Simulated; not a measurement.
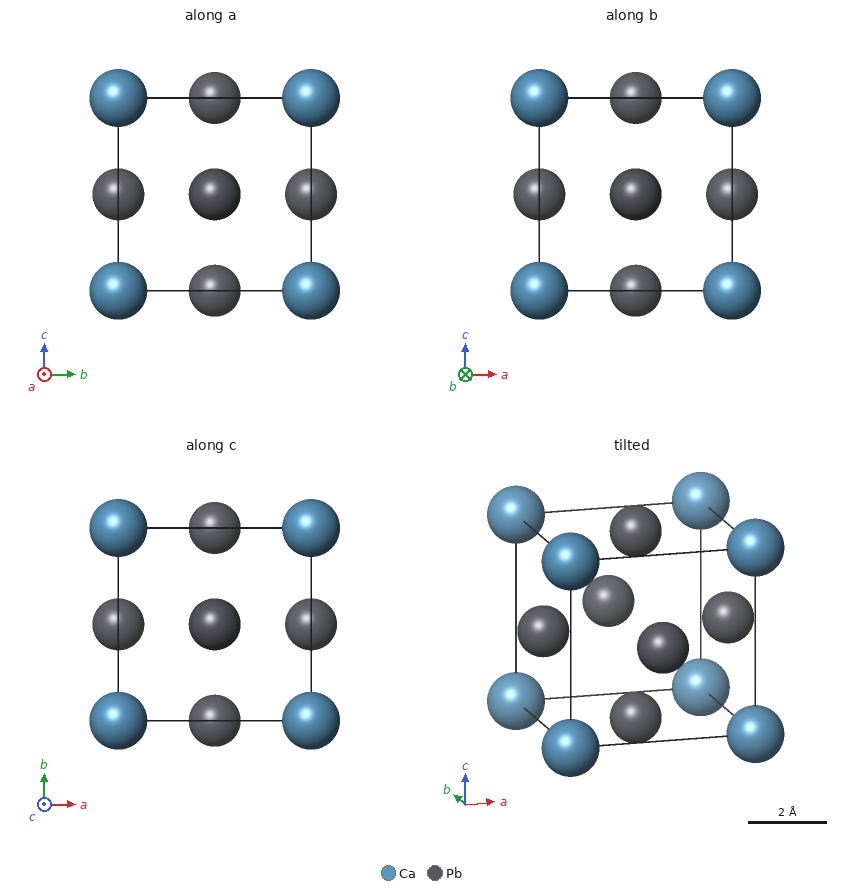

The figure gives a spheres-only picture of the atoms, viewed along the a axis, along the b axis, along the c axis and slightly off an axis. The edges of the conventional unit cell are marked.

Lattice parameters: a = 4.9671 Å, b = 4.9671 Å, c = 4.9671 Å, α = 90.000°, β = 90.000°, γ = 90.000°.

### Express the structure as a CIF with its space group and independent sites.

```cif
data_structure
_symmetry_space_group_name_H-M 'P m -3 m'
_symmetry_Int_Tables_number 221
_cell_length_a 4.9671
_cell_length_b 4.9671
_cell_length_c 4.9671
_cell_angle_alpha 90.000
_cell_angle_beta 90.000
_cell_angle_gamma 90.000
_cell_volume 122.55
loop_
_atom_site_label
_atom_site_type_symbol
_atom_site_symmetry_multiplicity
_atom_site_Wyckoff_symbol
_atom_site_fract_x
_atom_site_fract_y
_atom_site_fract_z
_atom_site_occupancy
Ca1 Ca 1 a 0.0000 0.0000 0.0000 1
Pb1 Pb 3 c 0.0000 0.5000 0.5000 1
```

The initial geometry was a structure based on an entry of the Crystallography Open Database. The structure drawn was relaxed with DFT PBE, scalar-relativistic, plane waves, PAW.

The PBE cell relaxation behind this (4 atoms in its input) needed 94 s (wall time) on one thread of Arm Neoverse V1, with a peak memory of 0.63 GiB. The command was `dft run input.yaml --threads 1 --pin off --max-ram 2560MiB --backend cpu --events-out ev --progress --plain --runs-dir out`. The host was shared with other jobs. The program was a development build.
